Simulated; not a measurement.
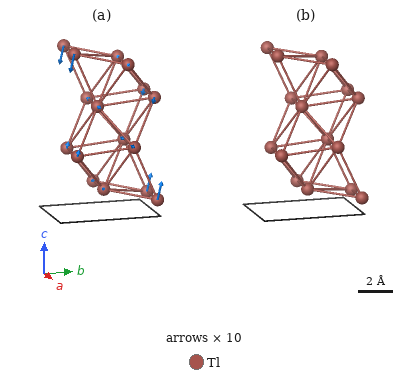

The structure of a slab of composition Tl (cut from the P6_3/mmc phase) before (left) and after (right) a relaxation, at one scale. The blue arrows give the displacements, 10 times their true length.

The picture is a ball-and-stick view of the 2 × 1 repeat of the cell, outlined in the plane, without the vacuum, seen slightly off an axis.

The slab is the (1 0 1) face of Tl.

Method: DFT PBE, scalar-relativistic, plane waves, PAW.

Input
```yaml
crystal:
  lattice:
    - [3.612429659, 0.0, 0.0]
    - [-1.8062148295, 6.3843122089, 0.0]
    - [0.0, 0.0, 23.6358350141]
  atoms:
    - { symbol: Tl, position: [0.9850558853, 0.9701117705, 0.317314789] }
    - { symbol: Tl, position: [0.2550660462, 0.5101320924, 0.3365448112] }
    - { symbol: Tl, position: [0.605116851, 0.210233702, 0.4326949223] }
    - { symbol: Tl, position: [0.875127012, 0.7502540239, 0.4519249445] }
    - { symbol: Tl, position: [0.2251778168, 0.4503556335, 0.5480750555] }
    - { symbol: Tl, position: [0.4951879777, 0.9903759554, 0.5673050777] }
    - { symbol: Tl, position: [0.8452387825, 0.690477565, 0.6634551888] }
    - { symbol: Tl, position: [0.1152489435, 0.2304978869, 0.682685211] }
basis:
  ecutwfc: 420
kpoints:
  mp_grid: { grid: [10, 6, 1] }
hamiltonian:
  xc: pbe
scf:
  occupations: { method: gaussian, width: 0.1 }
output:
  forces: true
  eigenvalues: true
  write_density: true
  write_potential: true
  elf: true
  volumetric_format: npy
relax:
  adjacent_minimum: "off"
  f_tol: 0.02
  max_steps: 60
efield:
  axis: 3
  dipole_correction: true
  ramp_width: 0.04
```

Command:
```bash
dft run input.yaml --threads 2 --pin off --max-ram 5632MiB --backend cpu --events-out ev --progress --plain --runs-dir out
```

### Describe what moved and what it gained.

The largest moves relative to the structure's centre, 0.12 Å, are those of Tl1 and Tl8. Tl1 goes at 17° to the normal (+c side). The lattice vectors keep their values. Some distances before and after: Tl1–Tl4 3.477 → 3.397 Å, Tl3–Tl6 3.477 → 3.406 Å, Tl1–Tl3 3.612 → 3.543 Å, Tl4–Tl5 3.477 → 3.418 Å. Among the angles between lasting bonds that change: Tl2–Tl1–Tl4 106.3° → 109.4°, Tl1–Tl2–Tl3 145.1° → 142.6°. The energy falls by 11.6 meV per cell of the calculation in 4 geometry steps. Largest force component: 0.072 eV/Å at the start, 0.0022 eV/Å at the end. The run took 5.6 min on 2 threads of Arm Neoverse V1 (shared host), peak memory 1.2 GiB.
